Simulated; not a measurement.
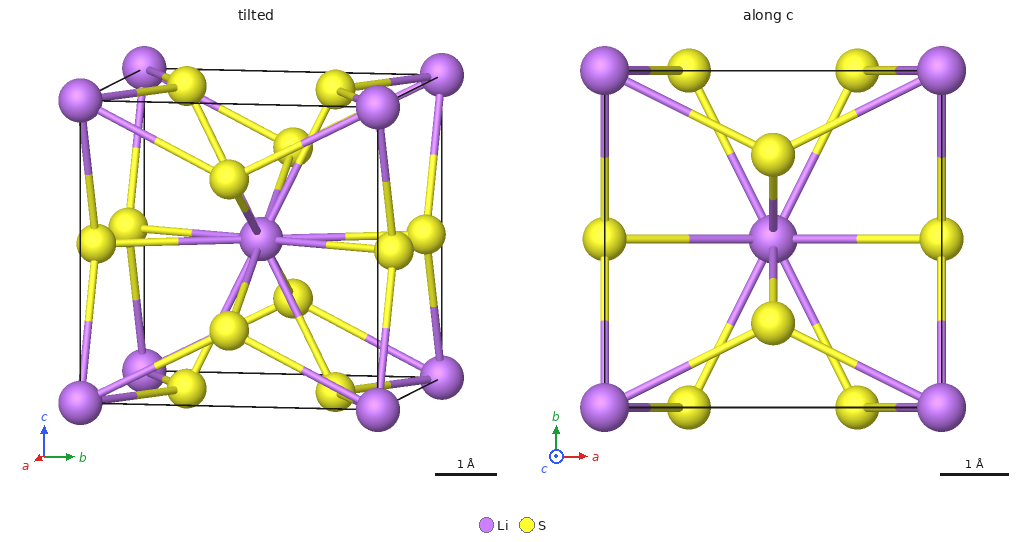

Shown here is a ball-and-stick view of the crystal, taken slightly off an axis and along the c axis. The parallelepiped is the conventional unit cell. Cell: a = 5.02 Å, b = 5.02 Å, c = 5.02 Å, α = 90.00°, β = 90.00°, γ = 90.00°.

The cell started as a structure type filled with these elements by a generator (whether the compound takes this form wasn't checked). Earlier steps of the study may have refined or changed the cell and positions. It was the input of a calculation with the program.

Q: Give a description of the structure.

A: The formula is LiS₃. The symmetry is that of Pm-3n (No. 223), on a primitive cubic lattice. The prototype is Cr₃Si (A15) type. Cell content: 2 Li, 6 S, that is 2 formula units. The neighbours of Li are twelve S at about 2.8 Å. About every S there are four Li in a distorted tetrahedral arrangement at about 2.8 Å. The bonds build a three-dimensional framework.

All computed values are from DFT PBE, scalar-relativistic, plane waves, PAW. Settings: 420 eV cutoff, the zone sampled with 8×8×8 points, Gaussian smearing of 0.1 eV, no spin polarisation.

Q: Predict the gap.

A: No gap: in this calculation bands cross the Fermi level.

Q: What charge does Bader's analysis assign to each element?

A: Li +0.90 e; S -0.30 e.

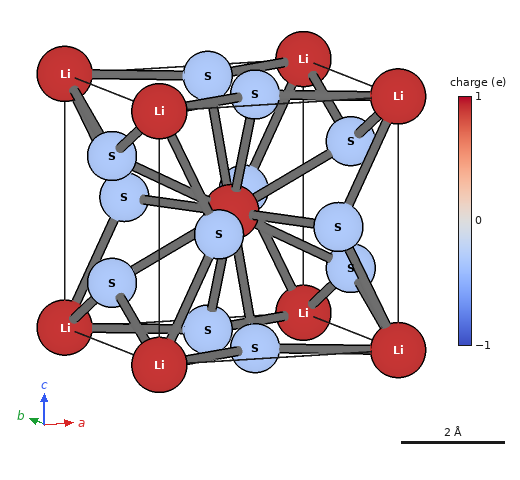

The atoms coloured by those charges. The run's cell of 8 atoms is drawn.

Q: Does this geometry sit at a stationary point of the energy?

A: Yes. All forces vanish to within 0.01 eV/Å. The pressure is 0.0 GPa, close to zero.

Run time: the PBE single point behind this (8 atoms in its input) needed 66 s on one thread of Arm Neoverse V2, with a peak memory of 0.5 GiB. Launch command: `dft run input.yaml --threads 1 --pin off --max-ram 2560MiB --backend cpu --events-out ev --progress --plain --runs-dir out`. The host was shared with other jobs. The program was a development build.
